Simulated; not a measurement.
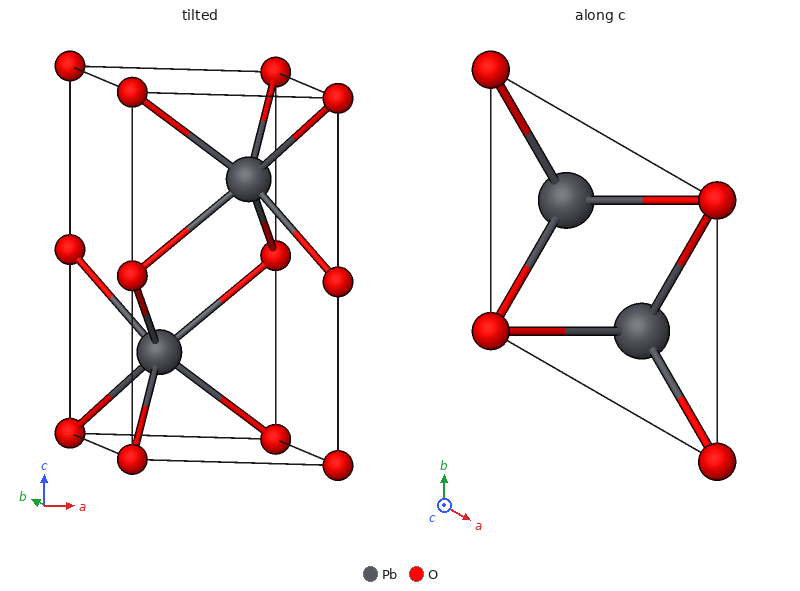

The image is a ball-and-stick drawing of a crystal, viewed slightly off an axis and along the c axis. The parallelepiped is the conventional unit cell. Cell: a = 3.62 Å, b = 3.62 Å, c = 6.35 Å, α = 90.00°, β = 90.00°, γ = 120.00°.

Its origin is a structure type filled with these elements by a generator (whether the compound takes this form wasn't checked). Earlier steps of the study, as a rule a relaxation of our own, may have changed the cell and positions, so they can lie some per cent off the listed ones. An electronic-structure calculation with the program was run on it.

> What structure is drawn here?

The structure is one of PbO. It belongs to space group P6_3/mmc (No. 194) and has a primitive hexagonal lattice. The prototype is anti-NiAs type. It has 4 atoms to the cell (2 Pb, 2 O). Each Pb has six O in a distorted trigonal prismatic arrangement at about 2.6 Å. Each O has six Pb in an octahedral arrangement at about 2.6 Å. The bonds build a three-dimensional framework.

The calculation used DFT PBE, scalar-relativistic, plane waves, PAW, with a basis cut at 420 eV, a 10×10×6 sampling of the Brillouin zone, Gaussian smearing of 0.05 eV, no spin polarisation.

> Is the electronic structure metallic or gapped?

A gap of 0.18 eV is left on the k-mesh.

> How charged are the atoms, by the Bader scheme?

Pb +1.19 e; O -1.19 e.

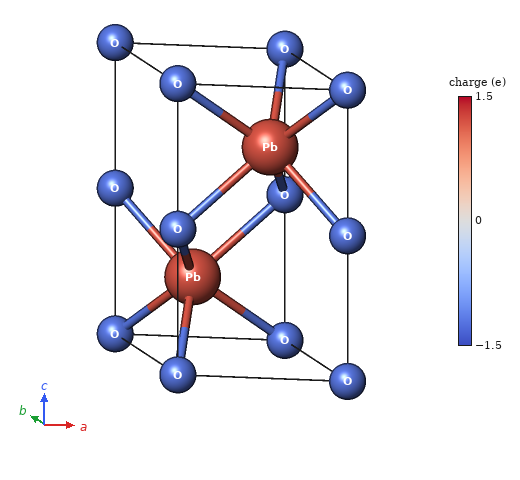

The atoms coloured by those charges. The run's cell of 4 atoms is drawn.

> Is this an equilibrium geometry for the method given?

Yes. All forces vanish to within 0.01 eV/Å. The pressure is 0.0 GPa, close to zero.

Time and hardware: the PBE single point behind this (4 atoms in its input) took 21 s on 2 threads of Arm Neoverse V2, with a peak memory of 0.46 GiB. Launch command: `dft run input.yaml --threads 2 --pin off --max-ram 2662MiB --backend cpu --events-out ev --progress --plain --runs-dir out`. The host was shared, so the time is rough. The program was a development build.
